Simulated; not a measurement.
System: Cu.

The calculation's input:

```
crystal:
  lattice:
    - [-1.3978609273, 1.3978609273, 1.3978609273]
    - [1.3978609273, -1.3978609273, 1.3978609273]
    - [1.3978609273, 1.3978609273, -1.3978609273]
  atoms:
    - { symbol: Cu, position: [0.0, 0.0, 0.0] }
hamiltonian:
  xc: lda
  pseudopotentials:
    kind: paw_fr
    paw:
      Cu: "pseudopotentials/Cu.paw"
basis:
  ecutwfc: 420
  fft_grid_basis: typed
kpoints:
  mp_grid: { grid: [16, 16, 16], shift: [0, 0, 0] }
magnetization:
  noncollinear: true
  spin_orbit: true
scf:
  occupations: { method: fermi_dirac, width: 0.1 }
output:
  write_density: true
  write_potential: true
  elf: true
  volumetric_format: npy
```

Below, planes, directions and counts refer to the conventional cell (a = 2.80 Å, b = 2.80 Å, c = 2.80 Å, α = 90.00°, β = 90.00°, γ = 90.00°).

Space group Im-3m; set up as Cu, bcc; a generated structure, not necessarily the stable one.

Method: DFT, LDA (PW92), plane waves (420 eV) with PAW, fully relativistic with spin-orbit coupling.

### What will maps of the valence pseudo-density and electron localisation function show?

Cu–Cu (2.42 Å): ρ is about 0.33 e/Å³ halfway; the ELF is about 0.20 at the midpoint (no localised pair shows between them).

### Does the calculation give a band gap?

It has no gap at the Fermi level in this calculation.

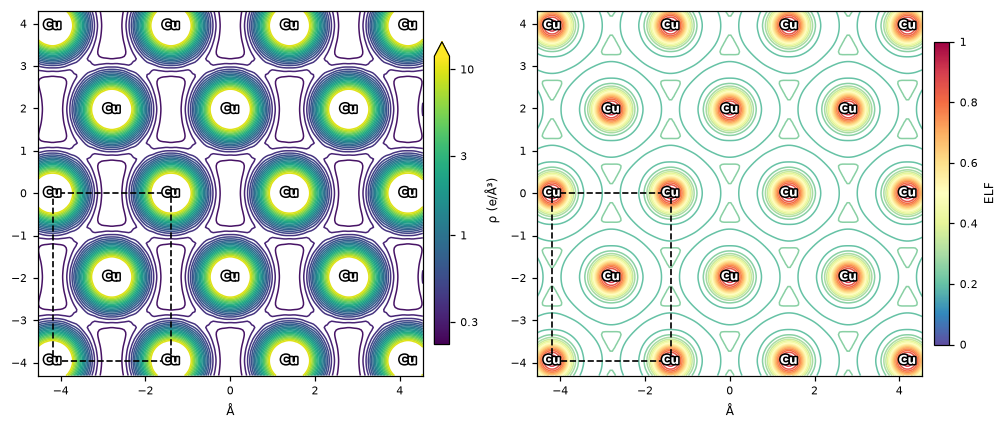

Computed valence pseudo-density and electron localisation function on the (110) plane of the conventional cell, in this order. 

In a PAW calculation such maps are meaningful between the atoms, not at the nuclei.

The run behind this took 5.2 s of wall time on 2 threads of AMD EPYC 7R13 (Zen 3). The host was shared with other jobs. The program was a development build.
